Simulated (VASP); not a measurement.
# Geometry relaxation of Bi$_{6}$Te$_{7}$Se$_{2}$ (part 3 of 5)

The same run, continued: Bi$_{6}$Te$_{7}$Se$_{2}$ (Cm, 15 atoms in the cell); Kohn-Sham DFT of a periodic cell, PBE, VASP PAW PBE potentials, recommended, no spin polarisation (VASP 6.6.1); cutoff 600 eV, 4×4×4 k-mesh, Gaussian smearing of 0.03 eV. The structure was built on a prototype by a generator; it need not be a known phase.

Geometry of the input (Å; fractional positions):
```
6.5800  -3.7990  0.0087
-0.0006  -7.5990  0.0043
2.1839  -1.2609  -10.6485
Bi 0.0552  0.6667  0.8138
Bi 0.7287  0.3405  0.8129
Bi 0.4025  0.9929  0.8129
Bi 0.2705  0.6667  0.1905
Bi 0.9300  0.3460  0.1899
Bi 0.6094  0.9873  0.1899
Se 0.6628  0.6667  0.0020
Se 0.8973  0.6667  0.3297
Te 0.3367  0.3291  0.0022
Te 0.9992  0.0042  0.0022
Te 0.5491  0.3270  0.3534
Te 0.2094  0.0064  0.3534
Te 0.4426  0.6667  0.6488
Te 0.1220  0.3292  0.6492
Te 0.7845  0.0042  0.6492
```

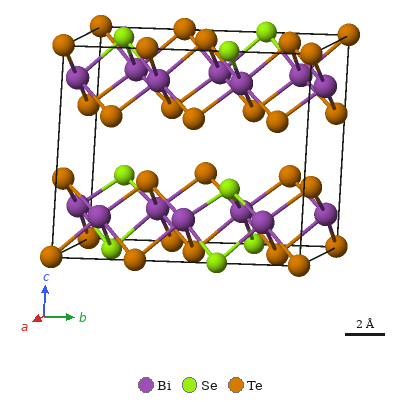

*The starting structure (ball-and-stick view of the cell 2 times as large as that of the calculation, set on its symmetry axes, seen slightly off an axis).*

**Parts of OUTCAR, continued**
```
 -----------------------------------------------------------------------------------
      2.14044     -6.30329     -8.66539        -0.000813      0.000470     -0.000638
      6.57172     -6.38228     -8.65143        -0.001190     -0.001531     -0.000032
      4.42449    -10.10140     -8.65143         0.000731      0.001797     -0.000032
      2.19630     -6.33554     -2.02345         0.002547     -0.001471      0.002144
      6.53578     -6.40351     -2.01298        -0.000176      0.000227      0.001206
      4.42490    -10.05966     -2.01298        -0.000285      0.000038      0.001206
      4.36618     -7.58833     -0.01236         0.000487     -0.000281     -0.000309
      6.62555     -8.89277     -3.50148         0.000718     -0.000415      0.006922
      2.22081     -3.78374     -0.01910        -0.001419     -0.000786     -0.001505
      6.58089     -3.83168     -0.01473        -0.000029      0.001622     -0.001505
      4.38569     -5.01734     -3.75798         0.001349      0.001009      0.010400
      2.15002     -1.28980     -3.76234        -0.000199     -0.001673      0.010400
      4.32976     -7.56730     -6.90404        -0.001247      0.000720     -0.009234
      2.22108     -3.78425     -6.91227         0.000902      0.002110     -0.009512
      6.58147     -3.83167     -6.90790        -0.001376     -0.001837     -0.009512
 -----------------------------------------------------------------------------------
    total drift:                               -0.000110     -0.000231      0.001612

  FREE ENERGIE OF THE ION-ELECTRON SYSTEM (eV)
  ---------------------------------------------------
  free  energy   TOTEN  =       -56.3341280138 eV

  energy  without entropy=      -56.3341280138  energy(sigma->0) =      -56.33412801

--------------------------------------- Ionic step        3  -------------------------------------------

 number of electron     143.9999999 magnetization

------------------------ aborting loop because EDIFF is reached ----------------------------------------

  FORCE on cell =-STRESS in cart. coord.  units (eV):
  Direction    XX          YY          ZZ          XY          YZ          ZX
  --------------------------------------------------------------------------------------
  -------------------------------------------------------------------------------------
  Total       -0.0193733     -0.0175736     -0.0018699      0.0015586     -0.0010628      0.0018409
  in kB       -0.0582399     -0.0528295     -0.0056214      0.0046856     -0.0031949      0.0055340
  external PRESSURE =      -0.0388970 kB  Pullay stress =       0.0000000 kB

 VOLUME and BASIS-vectors are now :
 -----------------------------------------------------------------------------
  energy-cutoff  :      600.00
  volume of cell :      532.96
      direct lattice vectors                 reciprocal lattice vectors
     6.581359032 -3.799749410  0.008713774     0.151906332  0.000005674  0.031151598
    -0.000609562 -7.600554601  0.004356887    -0.075958080 -0.131563254 -0.000000000
     2.184283805 -1.261096841-10.651119434     0.000093205 -0.000053812 -0.093861360

 POSITION                                       TOTAL-FORCE (eV/Angst)
 -----------------------------------------------------------------------------------
      2.14037     -6.30302     -8.66488        -0.000965      0.000557     -0.001532
      6.57146     -6.38198     -8.65094        -0.001348     -0.001858     -0.000606
      4.42430    -10.10097     -8.65094         0.000935      0.002096     -0.000606
      2.19617     -6.33523     -2.02340         0.003101     -0.001791      0.003067
      6.53550     -6.40323     -2.01292        -0.000347      0.000463      0.002076
      4.42473    -10.05920     -2.01292        -0.000575      0.000069      0.002076
      4.36599     -7.58798     -0.01237         0.000489     -0.000282     -0.000386
      6.62526     -8.89237     -3.50130         0.000711     -0.000410      0.005538
      2.22073     -3.78355     -0.01908        -0.001448     -0.000808     -0.001670
      6.58060     -3.83153     -0.01473        -0.000025      0.001658     -0.001670
      4.38549     -5.01713     -3.75783         0.001383      0.001059      0.009331
      2.14993     -1.28973     -3.76218        -0.000226     -0.001728      0.009331
      4.32959     -7.56696     -6.90364        -0.001227      0.000708     -0.008163
      2.22099     -3.78410     -6.91186         0.000948      0.002172     -0.008392
      6.58121     -3.83148     -6.90751        -0.001408     -0.001907     -0.008392
 -----------------------------------------------------------------------------------
    total drift:                               -0.000115     -0.000228      0.002180

  FREE ENERGIE OF THE ION-ELECTRON SYSTEM (eV)
  ---------------------------------------------------
  free  energy   TOTEN  =       -56.3341314725 eV

  energy  without entropy=      -56.3341314725  energy(sigma->0) =      -56.33413147

[... ionic steps 4 to 16 ...]

--------------------------------------- Ionic step       17  -------------------------------------------

 number of electron     144.0000002 magnetization

------------------------ aborting loop because EDIFF is reached ----------------------------------------

  FORCE on cell =-STRESS in cart. coord.  units (eV):
  Direction    XX          YY          ZZ          XY          YZ          ZX
  --------------------------------------------------------------------------------------
  -------------------------------------------------------------------------------------
  Total       -0.0173031     -0.0019789      0.0055917      0.0132711      0.0069985     -0.0121216
  in kB       -0.0517626     -0.0059200      0.0167278      0.0397009      0.0209363     -0.0362620
  external PRESSURE =      -0.0136516 kB  Pullay stress =       0.0000000 kB

 VOLUME and BASIS-vectors are now :
 -----------------------------------------------------------------------------
  energy-cutoff  :      600.00
  volume of cell :      535.57
      direct lattice vectors                 reciprocal lattice vectors
     6.580190848 -3.799074958  0.011285288     0.151927683  0.000016411  0.030942416
    -0.000328410 -7.598718729  0.005642644    -0.075978054 -0.131597850 -0.000000000
     2.180830009 -1.259102791-10.707237306     0.000120090 -0.000069334 -0.093362160

 POSITION                                       TOTAL-FORCE (eV/Angst)
 -----------------------------------------------------------------------------------
      2.13539     -6.29881     -8.71912         0.002156     -0.001245     -0.006797
      6.56618     -6.38022     -8.70509        -0.000582      0.001473     -0.007065
      4.42129    -10.09528     -8.70509        -0.001567     -0.000233     -0.007065
      2.19870     -6.33536     -2.02130         0.000928     -0.000536     -0.000047
      6.53476     -6.40339     -2.01000         0.000606      0.005540      0.001734
      4.42564    -10.05648     -2.01000        -0.004495     -0.003295      0.001734
      4.36588     -7.58658     -0.00986        -0.000784      0.000453     -0.000313
      6.62680     -8.89192     -3.49671        -0.000792      0.000457      0.001360
      2.21871     -3.78351     -0.01727         0.002843      0.001656     -0.000847
      6.57926     -3.82897     -0.01163        -0.000013     -0.003290     -0.000847
      4.38656     -5.01402     -3.75500         0.000272     -0.005472      0.002760
      2.14864     -1.29205     -3.76064         0.004875      0.002501      0.002760
      4.32273     -7.56167     -6.95839         0.000766     -0.000442      0.000813
      2.21917     -3.77774     -6.96960        -0.004119     -0.002270      0.005909
      6.57449     -3.83226     -6.96395        -0.000094      0.004702      0.005909
 -----------------------------------------------------------------------------------
    total drift:                               -0.000516      0.000003     -0.000246

  FREE ENERGIE OF THE ION-ELECTRON SYSTEM (eV)
  ---------------------------------------------------
  free  energy   TOTEN  =       -56.3348011949 eV

  energy  without entropy=      -56.3348011949  energy(sigma->0) =      -56.33480119

--------------------------------------- Ionic step       18  -------------------------------------------

 number of electron     144.0000002 magnetization

------------------------ aborting loop because EDIFF is reached ----------------------------------------

  FORCE on cell =-STRESS in cart. coord.  units (eV):
  Direction    XX          YY          ZZ          XY          YZ          ZX
  --------------------------------------------------------------------------------------
  -------------------------------------------------------------------------------------
  Total       -0.0126083     -0.0149434     -0.0021894     -0.0020222     -0.0059772      0.0103526
  in kB       -0.0377112     -0.0446954     -0.0065485     -0.0060485     -0.0178778      0.0309645
  external PRESSURE =      -0.0296517 kB  Pullay stress =       0.0000000 kB

 VOLUME and BASIS-vectors are now :
 -----------------------------------------------------------------------------
  energy-cutoff  :      600.00
  volume of cell :      535.67
      direct lattice vectors                 reciprocal lattice vectors
     6.579875948 -3.798893151  0.010979884     0.151933029  0.000010587  0.030941725
    -0.000588525 -7.598805647  0.005489942    -0.075975684 -0.131593744 -0.000000000
     2.181101187 -1.259259356-10.709421723     0.000116823 -0.000067448 -0.093344000

 POSITION                                       TOTAL-FORCE (eV/Angst)
 -----------------------------------------------------------------------------------
      2.13548     -6.29902     -8.72142         0.000937     -0.000541     -0.005436
      6.56606     -6.38007     -8.70774        -0.000985      0.001555     -0.004809
      4.42096    -10.09548     -8.70774        -0.001839      0.000076     -0.004809
      2.19853     -6.33542     -2.02169         0.001085     -0.000626      0.000760
      6.53453     -6.40300     -2.01031         0.001011      0.003954      0.001239
      4.42506    -10.05672     -2.01031        -0.002919     -0.002853      0.001239
      4.36542     -7.58648     -0.01019        -0.000457      0.000264     -0.000519
      6.62651     -8.89191     -3.49699        -0.002150      0.001241      0.001459
      2.21878     -3.78332     -0.01730         0.001852      0.001074     -0.001646
      6.57894     -3.82910     -0.01181        -0.000004     -0.002141     -0.001646
      4.38642     -5.01441     -3.75534        -0.000434     -0.003892      0.002566
      2.14904     -1.29189     -3.76083         0.003153      0.002322      0.002566
      4.32257     -7.56173     -6.96085         0.001684     -0.000972      0.000360
      2.21885     -3.77798     -6.97161        -0.002066     -0.002499      0.004337
      6.57434     -3.83182     -6.96612         0.001132      0.003039      0.004337
 -----------------------------------------------------------------------------------
    total drift:                               -0.000521      0.000005     -0.000091

  FREE ENERGIE OF THE ION-ELECTRON SYSTEM (eV)
  ---------------------------------------------------
  free  energy   TOTEN  =       -56.3348255056 eV

  energy  without entropy=      -56.3348255056  energy(sigma->0) =      -56.33482551

--------------------------------------- Ionic step       19  -------------------------------------------

 number of electron     144.0000002 magnetization

 Free energy of the ion-electron system (eV)
  ---------------------------------------------------
  ext. energy  EPLUGINS =         0.00000000
  ---------------------------------------------------
  free energy    TOTEN  =       -56.33483496 eV

  energy without entropy =      -56.33483496  energy(sigma->0) =      -56.33483496

 E-fermi :   4.7767     XC(G=0):  -8.8906     alpha+bet : -9.8607

 val. band max:        4.6398187956   @ k =   0.0000   0.0000   0.0000
 cond. band min:       5.1822844671   @ k =   0.0000   0.0000   0.0000
 fundamental gap:      0.5424656716
 Fermi energy:         4.7767294139

 k-point     1 :       0.0000    0.0000    0.0000
  band No.  band energies     occupation
      1     -18.2417      2.00000
      2     -18.2368      2.00000
      3     -18.2341      2.00000
      4     -18.2305      2.00000
      5     -18.2292      2.00000
      6     -18.2289      2.00000
      7     -18.2275      2.00000
      8     -18.2241      2.00000
      9     -18.2237      2.00000
     10     -18.2227      2.00000
     11     -18.2202      2.00000
     12     -18.2196      2.00000
     13     -18.2178      2.00000
     14     -18.2165      2.00000
     15     -18.2154      2.00000
     16     -18.2145      2.00000
     17     -18.2131      2.00000
     18     -18.2075      2.00000
     19     -18.2068      2.00000
     20     -18.2038      2.00000
     21     -18.2025      2.00000
     22     -18.2015      2.00000
     23     -18.1988      2.00000
     24     -18.1985      2.00000
     25     -18.1939      2.00000
     26     -18.1924      2.00000
     27     -18.1918      2.00000
     28     -18.1916      2.00000
     29     -18.1885      2.00000
     30     -18.1859      2.00000
     31      -8.4860      2.00000
     32      -7.8853      2.00000
     33      -7.1304      2.00000
     34      -6.6174      2.00000
     35      -5.9374      2.00000
     36      -5.9309      2.00000
     37      -5.9294      2.00000
     38      -5.9185      2.00000
     39      -5.9054      2.00000
     40      -5.6013      2.00000
     41      -5.5515      2.00000
     42      -5.5478      2.00000
     43      -5.4865      2.00000
     44      -4.0969      2.00000
     45      -3.3836      2.00000
     46       0.4524      2.00000
     47       0.4606      2.00000
     48       0.8347      2.00000
     49       0.9156      2.00000
     50       0.9409      2.00000
     51       0.9903      2.00000
     52       1.3884      2.00000
     53       1.4182      2.00000
     54       2.1301      2.00000
     55       2.1552      2.00000
     56       2.2686      2.00000
     57       2.2787      2.00000
     58       2.8819      2.00000
     59       3.0171      2.00000
     60       3.1789      2.00000
     61       3.2069      2.00000
     62       3.3299      2.00000
     63       3.3514      2.00000
     64       3.4509      2.00000
     65       3.4893      2.00000
     66       3.8120      2.00000
     67       3.8360      2.00000
     68       3.8871      2.00000
     69       4.0706      2.00000
     70       4.2301      2.00000
     71       4.2430      2.00000
     72       4.6398      2.00000
     73       5.1823      0.00000
     74       5.9389      0.00000
     75       5.9440      0.00000
     76       6.3232      0.00000
     77       6.3508      0.00000
     78       6.7388      0.00000
     79       7.0096      0.00000
     80       7.0194      0.00000
     81       7.0912      0.00000
     82       7.1218      0.00000
     83       7.1742      0.00000
     84       7.2117      0.00000

 k-point     2 :       0.2500    0.0000   -0.0000
  band No.  band energies     occupation
      1     -18.2438      2.00000
      2     -18.2361      2.00000
      3     -18.2344      2.00000
      4     -18.2312      2.00000
      5     -18.2295      2.00000
      6     -18.2289      2.00000
      7     -18.2263      2.00000
      8     -18.2247      2.00000
      9     -18.2234      2.00000
     10     -18.2225      2.00000
     11     -18.2213      2.00000
     12     -18.2202      2.00000
     13     -18.2167      2.00000
     14     -18.2161      2.00000
     15     -18.2154      2.00000
     16     -18.2143      2.00000
     17     -18.2140      2.00000
     18     -18.2075      2.00000
     19     -18.2059      2.00000
     20     -18.2047      2.00000
     21     -18.2025      2.00000
     22     -18.2007      2.00000
     23     -18.1989      2.00000
     24     -18.1972      2.00000
     25     -18.1946      2.00000
     26     -18.1930      2.00000
     27     -18.1921      2.00000
     28     -18.1906      2.00000
     29     -18.1875      2.00000
     30     -18.1856      2.00000
     31      -8.3467      2.00000
     32      -7.8001      2.00000
     33      -7.2157      2.00000
     34      -6.7899      2.00000
     35      -6.4681      2.00000
     36      -6.2905      2.00000
     37      -6.2126      2.00000
     38      -6.0577      2.00000
     39      -5.7187      2.00000
     40      -5.4045      2.00000
     41      -5.1552      2.00000
     42      -5.1365      2.00000
     43      -4.9843      2.00000
     44      -4.2089      2.00000
     45      -3.5865      2.00000
     46       0.2150      2.00000
     47       0.6368      2.00000
     48       0.7175      2.00000
     49       1.0912      2.00000
     50       1.2142      2.00000
     51       1.5243      2.00000
     52       1.6938      2.00000
     53       1.7493      2.00000
     54       1.8677      2.00000
```

Timing: the PBE cell relaxation behind this (15 atoms in its input) took 74 min of wall time on 4 MPI ranks of Intel Xeon 6975P-C (Granite Rapids). Launch command: `mpirun -np 4 vasp_std > vasp.out`. The host was shared, so the time is rough.
